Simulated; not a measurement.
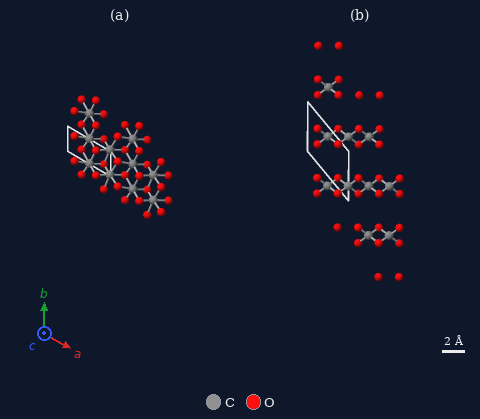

The structure of crystalline CO$_{2}$ (built on the ZrS2-164 type type) before (left) and after (right) a relaxation, at one scale.

The picture is a ball-and-stick view of the cell of the calculation, repeated 2 × 2 × 1 with one cell outlined, seen along the c axis.

Case: shaken.

These are results of an electronic-structure code, DFT, PBEsol, plane waves, PAW, not measurements.

The input:
```yaml
crystal:
  lattice:
    - [4.6825645109, -0.0111430847, 0.0305659209]
    - [-1.1754662287, 2.009413684, -0.0136514743]
    - [0.0348856502, -0.0158410056, 5.3916044584]
  atoms:
    - { symbol: C, position: [-0.0241397841, 0.0556684943, -0.0137357847] }
    - { symbol: O, position: [0.3260918048, 0.3964529987, 0.8717807029] }
    - { symbol: O, position: [0.1599976506, 0.7669549191, 0.1887169594] }
    - { symbol: C, position: [0.5055736963, 0.0179729055, -0.0061479716] }
    - { symbol: O, position: [0.8394934493, 0.3282073452, 0.8145674366] }
    - { symbol: O, position: [0.6558356789, 0.6953841703, 0.1694650614] }
kpoints:
  mp_grid: { grid: [8, 8, 4] }
hamiltonian:
  xc: pbesol
scf:
  occupations: { method: fermi_dirac, width: 0.05 }
relax:
  f_tol: 0.01
  cell: {}
  max_steps: 120
```

Launched with:
```bash
dft run input.yaml --threads 2 --pin off --max-ram 2211MiB --backend cpu --events-out ev --progress --plain --runs-dir out
```

### What changed between the two?

The atom that moves furthest relative to the cell is C1 (1.01 Å roughly along +b). Largest moves by element: C 1.01 Å, O 0.77 Å. The drawn cell changes as follows: a 4.683 → 5.984 Å (+27.8 %), b 2.328 → 4.585 Å (+96.9 %), c 5.392 → 4.690 Å (−13.0 %), α 90.7° → 90.3°, β 89.3° → 89.7°, γ 120.5° → 140.0°; the volume changes by +63.2 %. Near-neighbour distances that change, for instance: O2–C4 1.642 → 4.050 Å, C4–O6 1.654 → 4.046 Å, C1–O3 1.737 → 4.050 Å, C1–C4 2.354 → 1.922 Å. Near contacts open: C1–O3 (1.74 → 4.05 Å), C1–O5 (1.74 → 4.05 Å), C4–O6 (1.65 → 4.05 Å), O2–C4 (1.64 → 4.05 Å). Among the angles between lasting bonds that change: O3–C4–O5 174.6° → 118.2°, O2–C1–O6 165.4° → 118.2°, O2–C4–O6 88.4° → 118.2°. Within 0.06 Å the space group is P1 at the start and Pccm at the end; at a tighter tolerance it can be lower. After 47 accepted moves (62 points after the start) the energy has fallen by 8.802 eV per cell of the calculation. The largest force component goes from 5.1 to 0.00082 eV/Å. Pressure: 5.10 GPa at the start and 0.02 GPa at the end. The line search rejected the trial steps at points 23, 60 of the run, counted from 0. The SCF was repeated 13 times at an unchanged geometry on a basis and grid sized afresh for the cell, which shifted the energy by 0.653 eV per cell of the calculation at most. Cost: 9.2 min on 2 threads of Arm Neoverse V2, on a shared host, peak memory 0.54 GiB.

Limits of the set-up: without a dispersion correction the spacing of layers or molecules that only dispersion holds together is unreliable.
